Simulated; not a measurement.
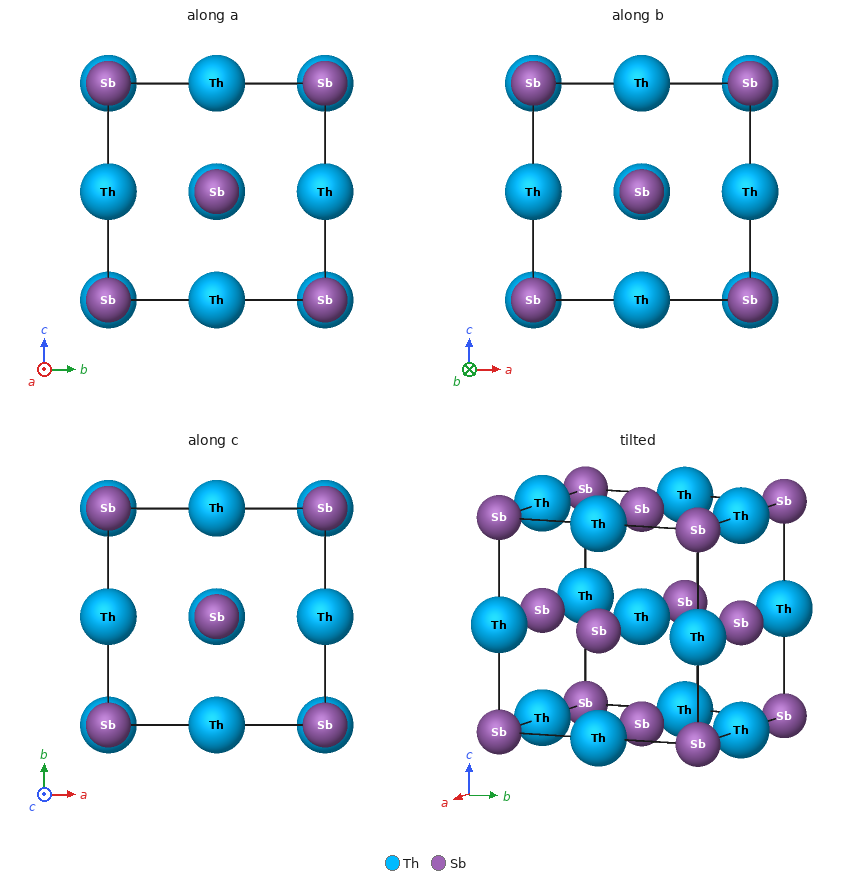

Drawn in the spheres-only manner and seen along the a axis, along the b axis, along the c axis and slightly off an axis. Atoms at the boundary of the conventional unit cell (the box) are drawn once for each face, edge or corner they touch.

Lattice parameters: a = 6.283 Å, b = 6.283 Å, c = 6.283 Å, α = 90.00°, β = 90.00°, γ = 90.00°. Put a along x and b in the xy plane.

Q: Give the structure in the form of a POSCAR file.

A:
```
Th Sb
1.0
     6.283    0.000    0.000
     0.000    6.283    0.000
     0.000    0.000    6.283
Th Sb
4 4
Direct
  0.5000 0.0000 0.0000
  0.5000 0.5000 0.5000
  0.0000 0.0000 0.5000
  0.0000 0.5000 0.0000
  0.0000 0.0000 0.0000
  0.0000 0.5000 0.5000
  0.5000 0.0000 0.5000
  0.5000 0.5000 0.0000
```

Starting structure: a structure type known for this compound. The cell was then strained or its atoms displaced on purpose. It went into a calculation with the program.

Cost: the PBE single point behind this (2 atoms in its input) took 1.4 s (wall time) on 2 threads (processor not recorded). The program was a development build.
